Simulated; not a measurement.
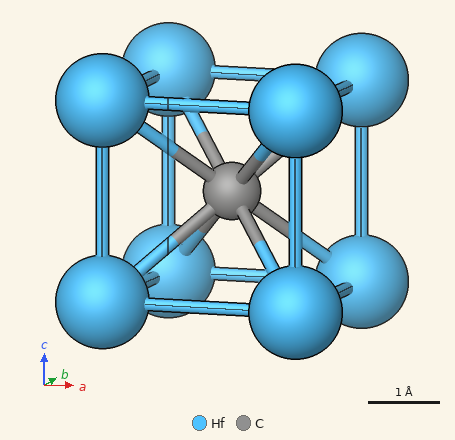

Ball-and-stick drawing of the structure, looking slightly off an axis. Atoms at the boundary of the conventional unit cell (the box) are drawn once for each face, edge or corner they touch.

HfC, caesium chloride (CsCl, B2) type, space group Pm-3m (No. 221), a = 2.901 Å, b = 2.901 Å, c = 2.901 Å, α = 90.00°, β = 90.00°, γ = 90.00°. The initial geometry was a structure type filled with these elements by a generator (whether the compound takes this form wasn't checked). Earlier steps of the study may have refined or changed the cell and positions. It was run through an electronic-structure code as a DFT input.

This one geometry was computed with an electronic-structure code (DFT, plane waves, PAW) at five levels of theory: PBE, PBE with spin-orbit coupling, r2SCAN, LDA and PBEsol.

### Which level gives the highest pressure at this volume, and what does that say about its equilibrium volume?

Highest: PBE (0.0 GPa) and PBE with spin-orbit coupling (-0.3 GPa), which points to the largest equilibrium volume. Lowest, with the smallest volume: LDA (-12.3 GPa). Levels within 0.5 GPa of each other can't be told apart.

### How does the band gap change with the level of theory?

All levels give a metal.

### Collect the results in a table.

| level | cutoff (eV) | k-mesh of the run's cell | gap (eV) | pressure (GPa) |
| --- | --- | --- | --- | --- |
| PBE | 420 | 12×12×12 | metal | 0.0 |
| PBE with spin-orbit coupling | 420 | 12×12×12 | metal | -0.3 |
| r2SCAN | 500 | 12×12×12 | metal | -2.9 |
| LDA | 420 | 12×12×12 | metal | -12.3 |
| PBEsol | 420 | 12×12×12 | metal | -6.9 |

Gaps are taken on the k-mesh, the band path or extra points of each run.

Wall times with 2 atoms in the input: LDA single point, 1.7 s; PBEsol single point, 1.8 s; r2SCAN single point, 4.8 s; PBE single point, 11 s; PBE single point with spin-orbit coupling, 12 s. They ran on 2 threads of Arm Neoverse V1. Launch command: `dft run input.yaml --threads 2 --pin off --max-ram 2662MiB --backend cpu --events-out ev --progress --plain --runs-dir out`. Each time covers all that its run computed. The hosts were shared with other jobs. The program was a development build.
